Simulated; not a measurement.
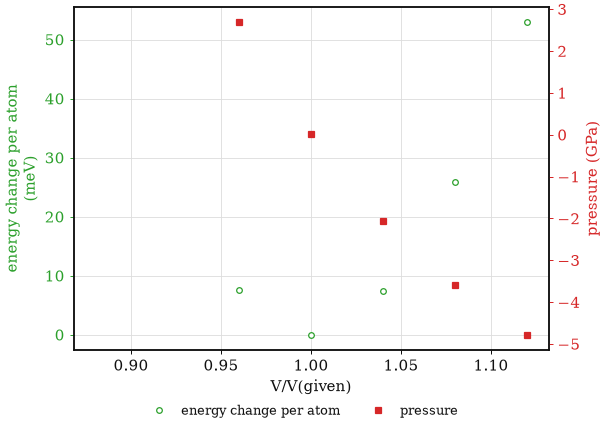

The plot gives the computed energy change per atom and pressure against V/V(given) for Pd, space group Fd-3m (No. 227).

Starting cell:
```yaml
crystal:
  lattice:
    - [0.00000, 2.93538, 2.93538]
    - [2.93538, 0.00000, 2.93538]
    - [2.93538, 2.93538, 0.00000]
  atoms:
    - { symbol: Pd, position: [0.12500, 0.12500, 0.12500] }
    - { symbol: Pd, position: [0.87500, 0.87500, 0.87500] }
```

Calculation: plane-wave DFT, scalar-relativistic PAW made under PBE with cores redone for the functional, no dispersion; the given relaxed cell is scaled uniformly, energy at zero smearing counts from the unscaled cell, pressure at the given Fermi-Dirac smearing is positive in compression. Level: revPBE, spin-polarised. The state reached is ferromagnetic.

wave cutoff 420 eV; smearing width 0.05 eV; k mesh 11×11×11.

V(given) is 25.29 Å³/atom.

The points at V/V(given) 0.88 and 0.92 are left out of the plot. What values does the calculation give there?

| V/V(given) | energy change per atom (meV) | pressure (GPa) |
| --- | --- | --- |
| 0.88 | 86.00 | 10.47 |
| 0.92 | 34.68 | 6.11 |

Caveats: search for a lower magnetic state is off.

Time and hardware: 7 timed runs behind this (revPBE equation of state; inputs of 2 atoms) took 4.2 to 5.4 s of wall time each (median 4.3 s), on 2 threads (processor not recorded). The program was a development build.
